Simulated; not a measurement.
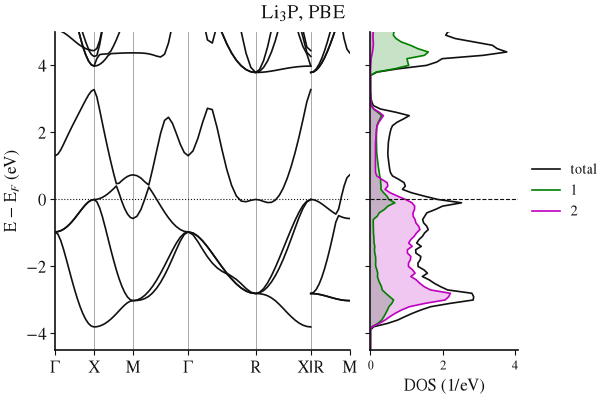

Band structure and density of states. Energies are counted from the Fermi level. The partial curves are projected on Löwdin-orthogonalised atomic shells; they sum to less than the total at higher energies, where shells without a projector contribute.

The material is Li3P, space group Pm-3m (No. 221), 4 atoms in the cell; a = 3.83 Å, b = 3.83 Å, c = 3.83 Å, α = 90.00°, β = 90.00°, γ = 90.00°.

DFT PBE, scalar-relativistic, plane waves, PAW, no spin polarisation, 12×12×12 k mesh, 420 eV cutoff.

The numbered curves are projections. Which is which? The candidates: Li 2s, P 3p.

Answer. 1 is Li 2s; 2 is P 3p.

Metal, semiconductor or insulator?

Answer. A metal: bands cross the Fermi level along this path.

The structure is an invented one, so it need not be a known or stable phase.

The PBE single point behind this (4 atoms in its input) took 31 s of wall time on one thread of Arm Neoverse V1, with a peak memory of 0.4 GiB. The host was shared, and the program was a development build.
